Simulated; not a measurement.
## Geometry relaxation of NaGdS2 (part 1 of 2)

- system: NaGdS2 (R-3m, 4 atoms in the cell)
- method: DFT PBE+U, scalar-relativistic, plane waves, PAW, Ueff = 7 eV on Gd f, spin-polarised

Figures and captions count atoms from 1; the log counts them from 0 in places.

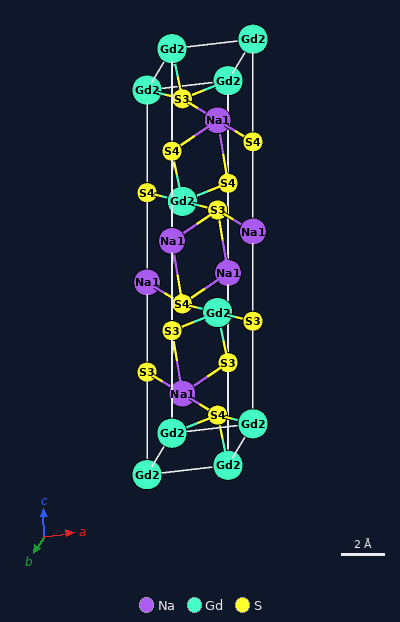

*The input geometry (ball-and-stick view of the cell 3 times as large as that of the calculation, set on its symmetry axes, seen at an oblique angle; atoms are numbered from 1 in the order of the input). An atom can appear more than once, as a periodic image.*

Summary

- outcome: converged
- space group (tolerance 0.01 Å): R-3m (166)
- electrons treated: 39
- free energy: −12629.9432 eV
- Fermi energy: 7.499 eV
- gap on the k-point mesh: 1.94 eV
- net moment of the cell: 7.00 μB
- integrated absolute moment: 7.20 μB
- pressure: 0.89 GPa
- final volume: 92.62 Å³
- largest force (length of the vector) at the end: under 0.001 eV/Å
- final cell: a = 7.019 Å, b = 7.019 Å, c = 7.019 Å, α = 33.27°, β = 33.27°, γ = 33.27°
- hardware: 4 threads of Arm Neoverse V2, 24 GiB of memory available, shared host
- wall time: 28 s (CPU time 1.7 min)
- peak memory: 0.73 GiB

Remarks

DFT+U on an f shell has many self-consistent states, and spin–orbit coupling is left out here.

Input file
```yaml
crystal:
  lattice:
    - [1.9456214031, 1.1233050409, 7.0633481385]
    - [-1.9456214031, 1.1233050409, 7.0633481385]
    - [0.0, -2.2466100817, 7.0633481385]
  atoms:
    - { symbol: Na, position: [0.5, 0.5, 0.5] }
    - { symbol: Gd, position: [0.0, 0.0, 0.0], spin: 7.65 }
    - { symbol: S, position: [0.2667, 0.2667, 0.2667] }
    - { symbol: S, position: [0.7333, 0.7333, 0.7333] }
basis:
  ecutwfc: 420
  ecutrho_ratio: 4
kpoints:
  mp_grid: { grid: [8, 8, 8] }
hamiltonian:
  xc: pbe
  hubbard: { sites: [{ species: Gd, l: f, u_eff: 7.0 }] }
scf:
  occupations: { method: gaussian, width: 0.05 }
  lower_state_search: "off"
output:
  forces: true
  stress: true
  eigenvalues: true
  populations: true
magnetization:
  spin_polarized: true
relax:
  f_tol: 0.02
  max_steps: 40
  cell: { stress_tol: 0.2, fix: [volume] }
checkpoint:
  read: start.run
  write: ck
  compress: false
  write_wavefunctions: false
  write_every: 100000
```

Launched with:
```bash
dft run input.yaml --threads 4 --pin off --max-ram 9216MiB --backend cpu --events-out ev --progress --plain --runs-dir out
```

The program's output
```
Warning: checkpoint.read: spin seed differs: saved bffcd8ec181f…, current 22ef0dcb2cc8…; the loaded state replaces the seed-built initial guess (but the starting_ns of a DFT+U solve that opens without the state's occupation matrices), so the run may converge into the producing seed's basin, or, where the symmetry group that follows from this deck's starting moments and starting_ns does not hold the saved magnetisation, lose that magnetisation at its first build. Where atoms have moved since the state was saved, this difference can also decide whether moments are moved with them. A self-consistent run of this deck without the state starts from its starting moments and, under a DFT+U term, its starting_ns
basis.fft_grid_basis auto: the FFT boxes are laid along the combinations [[1, 0, -1], [0, 1, -1], [0, 0, 1]] of the cell's own vectors, 3.891, 3.891 and 7.412 Å long. The dense box has 27×27×50 points. Along the cell's own vectors, as sized, it would have 50×50×50, 3.43 times as many. Of the 12 symmetry operations that the crystal satisfies within crystal.symmetry.tolerance (time reversal apart; of a slab, those that keep its plane) the dense box along the cell's own vectors carries 12, and the one as laid loses 8 of those. basis.fft_grid_basis: typed keeps the cell's own vectors: state it where this run's energies or levels are differenced outside the engine with another run's, or held beside a run that keeps those vectors.
Na: projections on atomic orbitals take those of the free atom [He] 2s2 2p6 3s1, of charge +0.00 (hamiltonian.pseudopotentials.projection_atoms); the dataset's partial waves leave at most 1.8e-8 of an orbital's norm unspanned inside its sphere
Gd: projections on atomic orbitals take those of the free atom [Kr 4d10] 4f7 5s2 5p6 5d1 6s2, of charge +0.00 (hamiltonian.pseudopotentials.projection_atoms); the dataset's partial waves leave at most 2.5e-4 of an orbital's norm unspanned inside its sphere
S: projections on atomic orbitals take those of the free atom [Ne] 3s2 3p4, of charge +0.00 (hamiltonian.pseudopotentials.projection_atoms); the dataset's partial waves leave at most 1.6e-7 of an orbital's norm unspanned inside its sphere
Engine: dft, aarch64-unknown-linux-gnu
Pseudopotentials: kind: paw
Pseudopotential: Na, paw, valence charge 9, recommended cutoff 420 eV (normal), Na.paw
Pseudopotential: Gd, paw, valence charge 18, recommended cutoff 420 eV (normal), Gd.paw
Pseudopotential: S, paw, valence charge 6, recommended cutoff 420 eV (normal), S.paw
Functional definition: PBE
  parameter kappa = 0.804
  parameter beta = 0.06672455060314922
  exchange = pbe_x(kappa = kappa, mu = beta*pi^2/3)
  correlation = pbe_c(beta = beta)
Crystal: 4 atoms, lattice volume = 92.623 Å³
Basis set: ecut = 420 eV, 1823 PW (Γ), FFT grids on a1−a3, a2−a3, a3, exchange–correlation on 54×54×100 points (8 copies of the dense FFT grid, shifted against one another)
Bands: 28, of which v1, the nominal top of the filled ones, is band 20 counted from 1 (19 counted from 0)
Symmetry: 12 space group operations
Space group: R-3m (ITA 166), of the structure as read, at distance tolerance 4.5e-5 Å
Magnetic group: BNS 166.97 (UNI 1327), of the structure as read, at distance tolerance 4.5e-5 Å
k-points: 65 of 512
Non-local potential: Na, projectors of the file, l = 0: 3, l = 1: 2, l = 2: 1
Non-local potential: Gd, projectors of the file, l = 0: 3, l = 1: 2, l = 2: 2, l = 3: 3
Non-local potential: S, projectors of the file, l = 0: 2, l = 1: 2, l = 2: 2
PAW form: soft (Blöchl's): semilocal exchange-correlation on the pseudo side does not see the compensation charge
PAW one-centre angular grid: Na, 110 points (default); XC on 64 Gauss nodes
PAW one-centre angular grid: Gd, 590 points (default); XC on 64 Gauss nodes
PAW one-centre angular grid: S, 110 points (default); XC on 64 Gauss nodes
Initial density: read from a saved state, or passed on in memory by an earlier SCF of this step, an earlier step, the calling program or the single point that the run made first
Starting moments: Σ|m| = 7.65 μB on 1 of 4 sites; this step starts from the density that it was given
Initial wavefunctions: pseudopotential atomic-orbital guess
Functional: x = pbe(κ = 0.804, μ = 0.2195149727645171), c = pbe(β = 0.06672455060314922)
iter 1 solved again at ethr=2.13e-8 eV; its pass at ethr=3.10e-3 eV (dr2=8.29e-6 eV) is discarded
SCF iter   1: F=—  HF=-12629.472209 eV  |F-HF|=—  |Δ(HF+E_count)|=         —  Δρ=4.20e-6 (↑3.55e-6 ↓4.20e-6)  dr2=5.97e-8  dr2_m=9.32e-10  M=7.000 μB ∫|m|=7.169 μB  β_m=0.30  ethr=2.13e-8  ⟨swp⟩=3.8  Hψ=29142  notcnv=0
preconditioner: auto → Resta (q_TF=auto, 2.362 Å⁻¹)  ε∞=3.1  [insulator: Δε(μ)=1.986 eV  Ē_g=15.727 eV  σ=0.050 eV  W_gap=1.00  n_scr=22 (ndim 8)  ℏωp=22.8 eV  f_vac=0.069  D(μ)=0.00/eV (n_scr^D=0)  ε∞_Penn≈3.1]
spin=Collinear: Resta preconditioning applied to the charge; magnetization (m = ρ↑ − ρ↓) channel mixes plain (no charge-response kernel on spin).
SCF iter   2: F=-12629.472209 eV  HF=-12629.472209 eV  |F-HF|=2.71e-8  |Δ(HF+E_count)|=   2.04e-8  Δρ=3.11e-6 (↑2.73e-6 ↓3.11e-6)  dr2=3.53e-8  dr2_m=5.92e-10  M=7.000 μB ∫|m|=7.169 μB  ethr=1.53e-10  ⟨swp⟩=7.2  Hψ=13750  notcnv=0
SCF 1 converged in 2 iterations: F = -12629.472209 eV  dr2 = 3.53e-8
  greatest PAW one-centre occupation: 0.999 electrons in one spin orbital (limit 2), on the Na atom at site 0 (counted from 0), in its partial waves of l = 0
relax step   1: F+E_penalty+E_count = -12629.47220870 eV  Δ(F+E_penalty+E_count) = +0.000e0 eV  max|allowed force component| = 1.855e0 eV/Å  Δτ_max = 0.0000 Å  P = +7.316 GPa  Ω = 92.623 Å³  fix = [volume]  reactions: volume +7.316 GPa  (2 SCF iters, dr2 threshold 1.00e-7 eV, accepted)
Basis set: ecut = 420 eV, 1811 PW (Γ), FFT grids on a1−a3, a2−a3, a3, exchange–correlation on 54×54×100 points (8 copies of the dense FFT grid, shifted against one another)
Initial density: handed on by an earlier stage of this run
Initial wavefunctions: those handed on with the density
iter 1 solved again at ethr=2.01e-4 eV; its pass at ethr=3.10e-3 eV (dr2=7.84e-2 eV) is discarded
SCF iter   1: F=—  HF=-12629.891057 eV  |F-HF|=—  |Δ(HF+E_count)|=         —  Δρ=3.39e-3 (↑3.02e-3 ↓3.39e-3)  dr2=7.93e-2  dr2_m=3.94e-3  M=7.000 μB ∫|m|=7.186 μB  β_m=0.30  ethr=2.01e-4  ⟨swp⟩=1.3  Hψ=21238  notcnv=0
preconditioner: auto → Resta (q_TF=auto, 2.362 Å⁻¹)  ε∞=3.1  [insulator: Δε(μ)=1.811 eV  Ē_g=15.603 eV  σ=0.050 eV  W_gap=1.00  n_scr=22 (ndim 8)  ℏωp=22.8 eV  f_vac=0.027  D(μ)=0.00/eV (n_scr^D=0)  ε∞_Penn≈3.1]
spin=Collinear: Resta preconditioning applied to the charge; magnetization (m = ρ↑ − ρ↓) channel mixes plain (no charge-response kernel on spin).
SCF iter   2: F=—  HF=-12629.879792 eV  |F-HF|=—  |Δ(HF+E_count)|=   1.13e-2  Δρ=2.34e-3 (↑2.13e-3 ↓2.34e-3)  dr2=2.40e-2  dr2_m=2.10e-3  M=7.000 μB ∫|m|=7.192 μB  β_m=0.50  ethr=2.01e-4  ⟨swp⟩=2.7  Hψ=5330  notcnv=0
SCF iter   3: F=—  HF=-12629.875567 eV  |F-HF|=—  |Δ(HF+E_count)|=   4.23e-3  Δρ=6.95e-4 (↑6.73e-4 ↓6.95e-4)  dr2=1.01e-3  dr2_m=2.03e-4  M=7.000 μB ∫|m|=7.200 μB  β_m=0.56  ethr=6.15e-5  ⟨swp⟩=2.4  Hψ=5523  notcnv=0
SCF iter   4: F=—  HF=-12629.875558 eV  |F-HF|=—  |Δ(HF+E_count)|=   8.80e-6  Δρ=2.11e-4 (↑2.11e-4 ↓1.86e-4)  dr2=7.53e-5  dr2_m=1.32e-5  M=7.000 μB ∫|m|=7.204 μB  β_m=0.57  ethr=2.59e-6  ⟨swp⟩=2.1  Hψ=6144  notcnv=0  defer=1
SCF iter   5: F=—  HF=-12629.875572 eV  |F-HF|=—  |Δ(HF+E_count)|=   1.47e-5  Δρ=6.19e-5 (↑6.19e-5 ↓6.06e-5)  dr2=8.15e-6  dr2_m=4.97e-7  M=7.000 μB ∫|m|=7.205 μB  β_m=0.76  ethr=1.93e-7  ⟨swp⟩=2.0  Hψ=6147  notcnv=0  defer=2
iter 6 did not close the SCF: its close was put off until two iterations running show no level that it waits for move by more than its bar (scf_convergence_deferred on its scf_iter line)
SCF iter   6: F=-12629.875579 eV  HF=-12629.875579 eV  |F-HF|=2.90e-7  |Δ(HF+E_count)|=   6.53e-6  Δρ=1.14e-5 (↑1.03e-5 ↓1.14e-5)  dr2=3.37e-7  dr2_m=1.69e-8  M=7.000 μB ∫|m|=7.205 μB  β_m=0.87  ethr=1.03e-9  ⟨swp⟩=6.9  Hψ=18888  notcnv=0
iter 7 did not close the SCF: its close was put off until two iterations running show no level that it waits for move by more than its bar (scf_convergence_deferred on its scf_iter line)
SCF iter   7: F=-12629.875579 eV  HF=-12629.875579 eV  |F-HF|=1.51e-8  |Δ(HF+E_count)|=   3.97e-7  Δρ=1.99e-6 (↑1.99e-6 ↓1.91e-6)  dr2=1.15e-8  dr2_m=3.62e-10  M=7.000 μB ∫|m|=7.206 μB  β_m=0.94  ethr=8.64e-10  ⟨swp⟩=3.5  Hψ=13667  notcnv=0
SCF iter   8: F=-12629.875579 eV  HF=-12629.875579 eV  |F-HF|=1.35e-10  |Δ(HF+E_count)|=   1.94e-8  Δρ=4.19e-7 (↑4.19e-7 ↓3.91e-7)  dr2=3.96e-10  dr2_m=8.34e-12  M=7.000 μB ∫|m|=7.206 μB  ethr=2.95e-11  ⟨swp⟩=2.1  Hψ=9757  notcnv=0
SCF 2 converged in 8 iterations: F = -12629.875579 eV  dr2 = 3.96e-10
relax step   2: F+E_penalty+E_count = -12629.87557942 eV  Δ(F+E_penalty+E_count) = -4.034e-1 eV  max|allowed force component| = 7.805e-2 eV/Å  Δτ_max = 0.1950 Å  P = +1.840 GPa  Ω = 92.623 Å³  energy of the carried Pulay correction = +8.282e-18 eV  fix = [volume]  reactions: volume +1.840 GPa  (8 SCF iters, dr2 threshold 4.00e-7 eV, accepted)
Basis set: ecut = 420 eV, 1799 PW (Γ), FFT grids on a1−a3, a2−a3, a3, exchange–correlation on 54×54×100 points (8 copies of the dense FFT grid, shifted against one another)
iter 1 solved again at ethr=1.98e-5 eV; its pass at ethr=3.10e-3 eV (dr2=7.73e-3 eV) is discarded
SCF iter   1: F=—  HF=-12629.914609 eV  |F-HF|=—  |Δ(HF+E_count)|=         —  Δρ=7.77e-3 (↑6.90e-3 ↓7.77e-3)  dr2=8.17e-3  dr2_m=4.44e-2  M=7.000 μB ∫|m|=7.189 μB  β_m=0.30  ethr=1.98e-5  ⟨swp⟩=2.4  Hψ=25999  notcnv=0
preconditioner: auto → Resta (q_TF=auto, 2.362 Å⁻¹)  ε∞=3.2  [insulator: Δε(μ)=1.964 eV  Ē_g=15.490 eV  σ=0.050 eV  W_gap=1.00  n_scr=22 (ndim 8)  ℏωp=22.8 eV  f_vac=0.015  D(μ)=0.00/eV (n_scr^D=0)  ε∞_Penn≈3.2]
spin=Collinear: Resta preconditioning applied to the charge; magnetization (m = ρ↑ − ρ↓) channel mixes plain (no charge-response kernel on spin).
SCF iter   2: F=—  HF=-12629.926283 eV  |F-HF|=—  |Δ(HF+E_count)|=   1.17e-2  Δρ=5.61e-3 (↑5.01e-3 ↓5.61e-3)  dr2=3.11e-3  dr2_m=2.33e-2  M=7.000 μB ∫|m|=7.190 μB  β_m=0.65  ethr=1.98e-5  ⟨swp⟩=2.2  Hψ=5464  notcnv=0
SCF iter   3: F=—  HF=-12629.941121 eV  |F-HF|=—  |Δ(HF+E_count)|=   1.48e-2  Δρ=3.30e-4 (↑3.30e-4 ↓2.93e-4)  dr2=1.37e-4  dr2_m=5.86e-5  M=7.000 μB ∫|m|=7.193 μB  β_m=0.67  ethr=7.97e-6  ⟨swp⟩=2.6  Hψ=7253  notcnv=0
SCF iter   4: F=—  HF=-12629.941203 eV  |F-HF|=—  |Δ(HF+E_count)|=   8.21e-5  Δρ=1.13e-4 (↑1.13e-4 ↓7.04e-5)  dr2=3.03e-5  dr2_m=2.51e-6  M=7.000 μB ∫|m|=7.194 μB  β_m=0.67  ethr=3.52e-7  ⟨swp⟩=2.7  Hψ=7439  notcnv=0
SCF iter   5: F=—  HF=-12629.941215 eV  |F-HF|=—  |Δ(HF+E_count)|=   1.21e-5  Δρ=4.82e-5 (↑4.82e-5 ↓3.57e-5)  dr2=7.22e-6  dr2_m=4.54e-7  M=7.000 μB ∫|m|=7.195 μB  β_m=0.80  ethr=7.76e-8  ⟨swp⟩=2.0  Hψ=5941  notcnv=0
SCF iter   6: F=—  HF=-12629.941221 eV  |F-HF|=—  |Δ(HF+E_count)|=   6.36e-6  Δρ=1.17e-5 (↑1.17e-5 ↓1.04e-5)  dr2=6.59e-7  dr2_m=8.92e-9  M=7.000 μB ∫|m|=7.195 μB  β_m=0.82  ethr=1.85e-8  ⟨swp⟩=2.0  Hψ=5571  notcnv=0
iter 7 did not close the SCF: its close was put off until two iterations running show no level that it waits for move by more than its bar (scf_convergence_deferred on its scf_iter line)
SCF iter   7: F=-12629.941222 eV  HF=-12629.941222 eV  |F-HF|=1.75e-8  |Δ(HF+E_count)|=   4.55e-7  Δρ=2.27e-6 (↑2.19e-6 ↓2.27e-6)  dr2=1.98e-8  dr2_m=1.11e-9  M=7.000 μB ∫|m|=7.195 μB  β_m=0.90  ethr=1.03e-9  ⟨swp⟩=8.5  Hψ=19952  notcnv=0
iter 8 did not close the SCF: its close was put off until two iterations running show no level that it waits for move by more than its bar (scf_convergence_deferred on its scf_iter line)
SCF iter   8: F=-12629.941222 eV  HF=-12629.941222 eV  |F-HF|=9.26e-10  |Δ(HF+E_count)|=   2.07e-8  Δρ=6.41e-7 (↑6.41e-7 ↓5.77e-7)  dr2=7.98e-10  dr2_m=1.55e-10  M=7.000 μB ∫|m|=7.195 μB  β_m=0.95  ethr=5.06e-11  ⟨swp⟩=2.0  Hψ=11374  notcnv=0
SCF iter   9: F=-12629.941222 eV  HF=-12629.941222 eV  |F-HF|=1.82e-12  |Δ(HF+E_count)|=   1.22e-9  Δρ=1.63e-7 (↑1.59e-7 ↓1.63e-7)  dr2=5.32e-11  dr2_m=2.47e-12  M=7.000 μB ∫|m|=7.195 μB  ethr=2.05e-12  ⟨swp⟩=1.5  Hψ=10489  notcnv=0
SCF 3 converged in 9 iterations: F = -12629.941222 eV  dr2 = 5.32e-11
relax step   3: F+E_penalty+E_count = -12629.94122194 eV  Δ(F+E_penalty+E_count) = -6.564e-2 eV  max|allowed force component| = 1.225e-1 eV/Å  Δτ_max = 0.0101 Å  P = +1.211 GPa  Ω = 92.623 Å³  fix = [volume]  reactions: volume +1.211 GPa  (9 SCF iters, dr2 threshold 4.00e-7 eV, accepted)
iter 1 solved again at ethr=6.29e-7 eV; its pass at ethr=3.10e-3 eV (dr2=2.45e-4 eV) is discarded
SCF iter   1: F=—  HF=-12629.943025 eV  |F-HF|=—  |Δ(HF+E_count)|=         —  Δρ=2.79e-4 (↑2.45e-4 ↓2.79e-4)  dr2=2.47e-4  dr2_m=4.02e-5  M=7.000 μB ∫|m|=7.196 μB  β_m=0.30  ethr=6.29e-7  ⟨swp⟩=3.0  Hψ=20826  notcnv=0
preconditioner: auto → Resta (q_TF=auto, 2.362 Å⁻¹)  ε∞=3.2  [insulator: Δε(μ)=1.951 eV  Ē_g=15.459 eV  σ=0.050 eV  W_gap=1.00  n_scr=22 (ndim 8)  ℏωp=22.8 eV  f_vac=0.012  D(μ)=0.00/eV (n_scr^D=0)  ε∞_Penn≈3.2]
spin=Collinear: Resta preconditioning applied to the charge; magnetization (m = ρ↑ − ρ↓) channel mixes plain (no charge-response kernel on spin).
SCF iter   2: F=—  HF=-12629.942998 eV  |F-HF|=—  |Δ(HF+E_count)|=   2.71e-5  Δρ=1.99e-4 (↑1.76e-4 ↓1.99e-4)  dr2=8.77e-5  dr2_m=2.16e-5  M=7.000 μB ∫|m|=7.196 μB  β_m=0.56  ethr=6.29e-7  ⟨swp⟩=1.2  Hψ=3675  notcnv=0
SCF iter   3: F=—  HF=-12629.942991 eV  |F-HF|=—  |Δ(HF+E_count)|=   6.75e-6  Δρ=4.20e-5 (↑4.20e-5 ↓4.10e-5)  dr2=1.84e-6  dr2_m=1.01e-6  M=7.000 μB ∫|m|=7.197 μB  β_m=0.59  ethr=2.25e-7  ⟨swp⟩=2.1  Hψ=5465  notcnv=0
SCF iter   4: F=-12629.942992 eV  HF=-12629.942992 eV  |F-HF|=7.60e-8  |Δ(HF+E_count)|=   5.33e-7  Δρ=1.28e-5 (↑1.28e-5 ↓1.13e-5)  dr2=2.27e-7  dr2_m=6.58e-8  M=7.000 μB ∫|m|=7.197 μB  ethr=1.03e-9  ⟨swp⟩=9.5  Hψ=21662  notcnv=0
SCF 4 converged in 4 iterations: F = -12629.942992 eV  dr2 = 2.27e-7
relax step   4: F+E_penalty+E_count = -12629.94299168 eV  Δ(F+E_penalty+E_count) = -1.770e-3 eV  max|allowed force component| = 2.296e-2 eV/Å  Δτ_max = 0.0130 Å  P = +0.943 GPa  Ω = 92.623 Å³  energy of the carried Pulay correction = +5.521e-18 eV  fix = [volume]  reactions: volume +0.943 GPa  (4 SCF iters, dr2 threshold 4.00e-7 eV, accepted)
iter 1 solved again at ethr=2.86e-8 eV; its pass at ethr=3.10e-3 eV (dr2=1.11e-5 eV) is discarded
```
